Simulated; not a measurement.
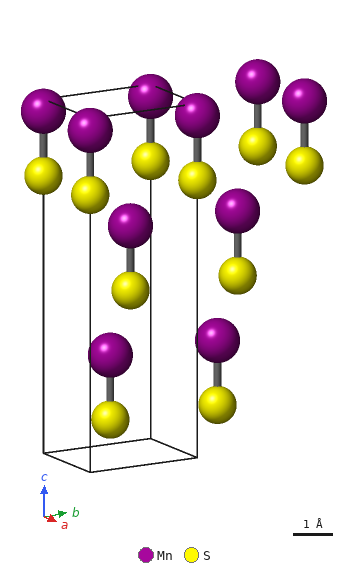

Crystalline MnS (a generated structure, set up in R3m) (coarse preliminary run), before the relaxation. A ball-and-stick model of the conventional cell (3 times the calculation's cell), repeated 1 × 2 × 1 with one cell outlined, seen slightly off an axis. Lengths and directions refer to the drawn axes.

Computed with DFT PBE, scalar-relativistic, plane waves, PAW.

The input:
```yaml
crystal:
  lattice:
    - [2.03173306, 1.17302163, 3.06387198]
    - [-2.03173306, 1.17302163, 3.06387198]
    - [0.0, -2.34604326, 3.06387198]
  atoms:
    - { symbol: Mn, position: [0.96597757, 0.96597757, 0.96597757], spin: 4.0 }
    - { symbol: S, position: [0.78402243, 0.78402243, 0.78402243] }
basis:
  ecutwfc: 420
kpoints:
  mp_grid: { grid: [6, 6, 6] }
hamiltonian:
  xc: pbe
scf:
  occupations: { method: gaussian, width: 0.1 }
  lower_state_search: "off"
output:
  forces: true
  stress: true
  eigenvalues: true
  populations: true
magnetization:
  spin_polarized: true
relax:
  adjacent_minimum: "off"
  f_tol: 0.04
  max_steps: 70
  cell: { stress_tol: 0.4 }
```

Command:
```bash
dft run input.yaml --threads 1 --pin off --max-ram 2560MiB --backend cpu --events-out ev --progress --plain --runs-dir out
```

Where does the relaxation end?

Answer. The energy falls by 2145 meV per atom in 6 accepted moves (7 points after the start). The largest force component goes from 18 to 0.0019 eV/Å. Pressure: 28.21 GPa at the start and −0.09 GPa at the end. The SCF was repeated once at an unchanged geometry on a basis and grid sized afresh for the cell, which shifted the energy by 0.2 meV per atom at most. The largest moves relative to the cell, 0.33 Å, are those of Mn1 and S2. S2 goes along −c. By element the largest moves are S 0.33 Å, Mn 0.33 Å. The volume changes by +2.7 %, with a = b 4.063 → 3.993 Å (−1.7 %), c 9.192 → 9.771 Å (+6.3 %). Some distances before and after: Mn1–S2 1.672 → 2.445 Å, Mn1–S2 (another image) 2.728 → 2.444 Å. The space group (tolerance 0.01 Å) goes from R3m (No. 160) to F-43m (No. 216).

Final geometry:

```
Mn S
1.0
     1.99662    1.15275    3.25715
    -1.99662    1.15275    3.25715
     0.00000   -2.30550    3.25715
Mn S
1 1
Direct
  0.00009 0.00009 0.00009
  0.74991 0.74991 0.74991
```

After the run, drawn alike:

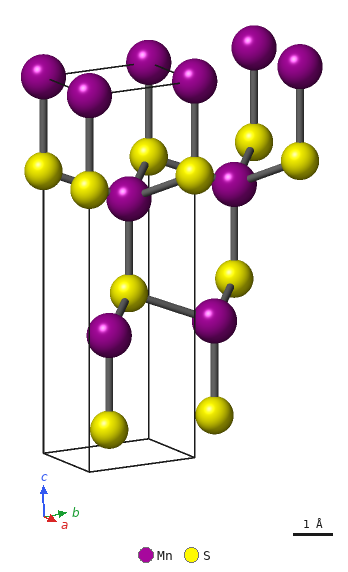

The PBE cell relaxation behind this (2 atoms in its input) needed 93 s of wall time on one thread of Intel Xeon at 2.5 GHz (Skylake/Cascade Lake), with a peak memory of 0.37 GiB. The host was shared with other jobs. The program was a development build.
